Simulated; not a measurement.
This input was run:

```
crystal:
  lattice:
    - [5.62802497, 2.81401249, 2.81401249]
    - [2.81401249, 5.62802497, 2.81401249]
    - [2.81401249, 2.81401249, 5.62802497]
  atoms:
    - { symbol: Mn, position: [0.0, 0.0, 0.0], spin: 4.0 }
    - { symbol: Mn, position: [0.5, 0.5, 0.5], spin: -4.0 }
    - { symbol: Sb, position: [0.25, 0.25, 0.25] }
    - { symbol: Sb, position: [0.75, 0.75, 0.75] }
kpoints:
  mp_grid: { grid: [6, 6, 6], shift: [0, 0, 0] }
magnetization:
  spin_polarized: true
scf:
  occupations: { method: fermi_dirac }
  lower_state_search: "off"
  max_iter: 200
hamiltonian:
  pseudopotentials: { kind: paw }
  xc: r2scan
basis:
  ecutwfc: 500
  fft_grid_basis: typed
output:
  forces: true
  stress: true
  eigenvalues: true
  bader: true
  populations: true
  elf: true
  write_potential: true
  volumetric_format: npy
  dos:
    e_range: [-12, 8]
    de: 0.05
    projected: { site_lists: { Mn: [Mn], Sb: [Sb] } }
checkpoint:
  read: saved_state
```

What will the density of states look like?

It is a metal. The density of states at the Fermi level is about 3.4 per eV and cell (mean within 0.25 eV), or 0.84 per atom. By projected weight, the states within 0.3 eV of the Fermi level are Sb 5p (55 %) and Mn 3d (40 %). Over the range shown, the centre of the Mn 3d weight lies 0.9 eV below the Fermi level, and about 55 % of the shell is filled.

This magnetic state lies 168 meV an atom above the lowest one found. The structure was built from a prototype or by substitution, so it need not be a known phase.

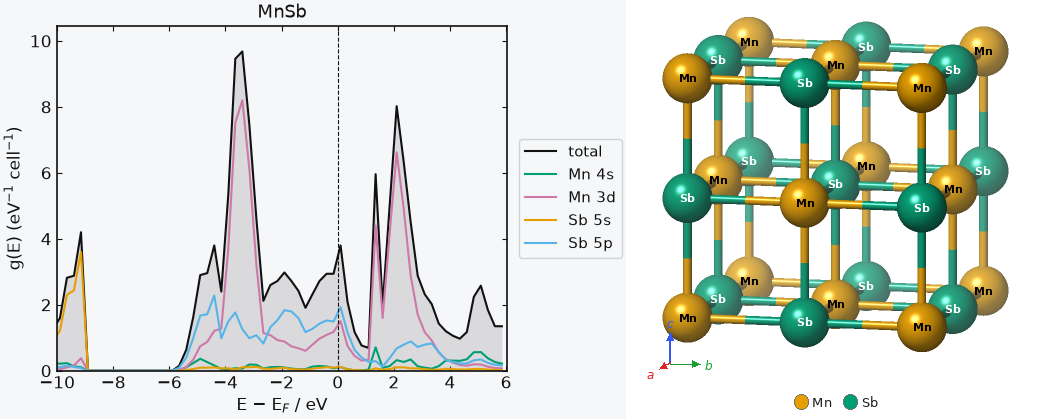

Density of states, beside the structure. Energies are counted from the Fermi level. The partial curves are projected on Löwdin-orthogonalised atomic shells.

Simulated data, not a measurement (program: the program).

The run behind this (4 atoms in its input) took 1.7 min on one thread (processor not recorded). The program was a development build.
